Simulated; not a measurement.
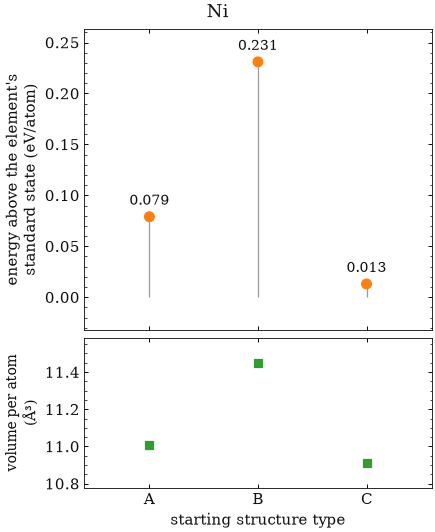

The figure shows the energy above the element's standard state of each starting structure type, with the volume per atom below, for Ni. The labels are replaced by letters. In alphabetical order the cases are: Bi type; F type; black phosphorus type.

Computed with an electronic-structure code: a formula put on the sites of a structure type, uncorrected energy per atom over the elements' standard states (H N O F Cl as gases), plane-wave PAW DFT, cell and atoms relaxed at 0 K and 0 GPa, spin start parallel or as listed, metals to 4 meV/atom. Level: PBE, collinear spin.

- wave cutoff: 420 eV

The names give the starting types; a cell can relax into another structure.

**Which letter stands for which starting structure type?**

A: Bi type (0.079 eV/atom); B: black phosphorus type (0.231 eV/atom); C: F type (0.013 eV/atom).

Cost: 3 timed runs behind this (PBE cell relaxation) took 4 to 13 min of wall time each, on 1 to 4 threads (processor not recorded). The program was a development build.
